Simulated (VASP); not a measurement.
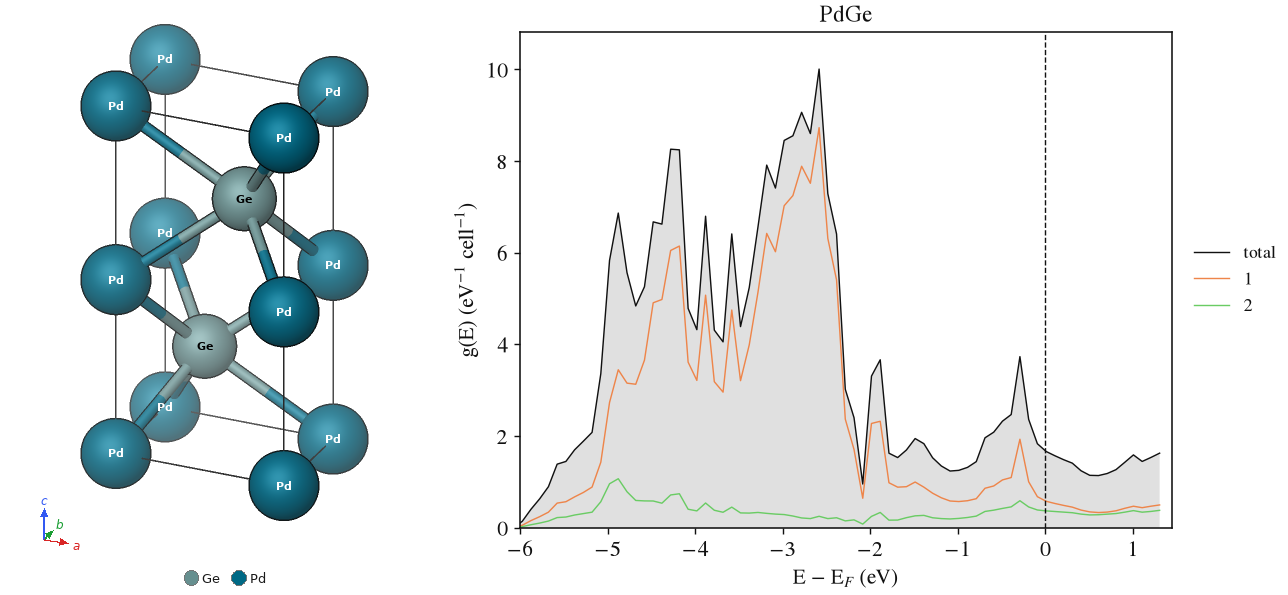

Density of states, beside the structure. Energies are counted from the Fermi level. The partial curves are projected inside the PAW spheres; the rest of the total lies in parts that aren't drawn and between the spheres.

System: NiAs-type PdGe, space group P6_3/mmc (No. 194), 4 atoms in the cell; a = 3.716 Å, c = 5.799 Å (hexagonal axes).

Method: PBE, VASP PAW PBE potentials, release 64 (Ge_d, Pd), no spin polarisation, no spin-orbit coupling, 10×10×6 k mesh in the self-consistent step, 520 eV cutoff, Gaussian smearing of 0.1 eV (VASP 6.6.1).

**Assign each number in the legend. The candidates: Ge p, Pd d.**

1 is Pd d; 2 is Ge p.

**Metal or insulator, and how many states lie at the Fermi level?**

It is a metal. The density of states is about 1.7 per eV and cell at the Fermi level (mean within 0.1 eV) and changes fast nearby: within 0.3 eV it runs from 1.4 to 3.7 per eV and cell.

The density of states was taken on a 15×15×9 mesh with the tetrahedron method. The cell was built by a generator and needn't be a form met in nature.

Cost: the VASP run behind this (4 atoms in its input) took 82 s of wall time on 4 MPI ranks of Intel Xeon Platinum 8259CL (Skylake/Cascade Lake). Launch command: `mpirun -np 4 vasp_std > vasp.out`. The host was shared, so the time is rough.
